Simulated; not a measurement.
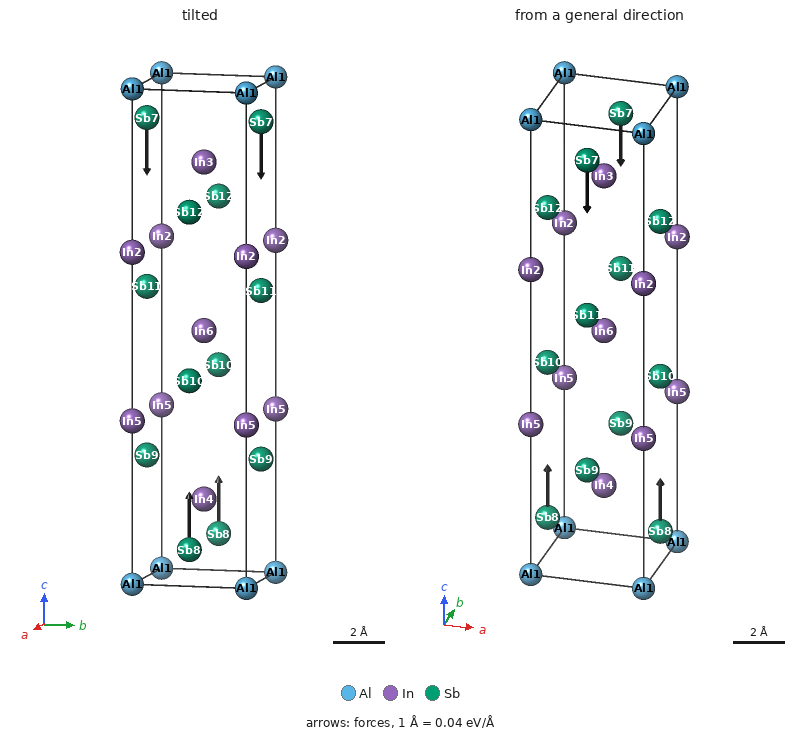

A spheres-only rendering, viewed slightly off an axis and from a general direction. One simulation cell is framed, with atoms on its boundary repeated. The arrows are the computed forces on the atoms.

System: AlIn5Sb6. Calculation details: DFT PBEsol, scalar-relativistic, plane waves, PAW; a cutoff energy of 420 eV, k-point mesh 8×8×2, Gaussian smearing of 0.1 eV, no spin polarisation.

> Is the structure at rest?

No. The atoms still feel forces of up to about 0.074 eV/Å, above a usual threshold of 0.01 to 0.03 eV/Å.

> Which atom feels the largest force?

Sb7 and Sb8, about 0.074 eV/Å.

The cell started as a structure type filled with these elements by a generator (whether the compound takes this form wasn't checked). Earlier steps of the study, as a rule a relaxation of our own, may have changed the cell and positions, so they can lie some per cent off the listed ones. A calculation with the program used it as input.

Cost: the PBEsol single point behind this (12 atoms in its input) took 16 min of wall time on one thread of Intel Xeon at 2.5 GHz (Skylake/Cascade Lake), with a peak memory of 1.8 GiB. The host was shared, and the program was a development build.
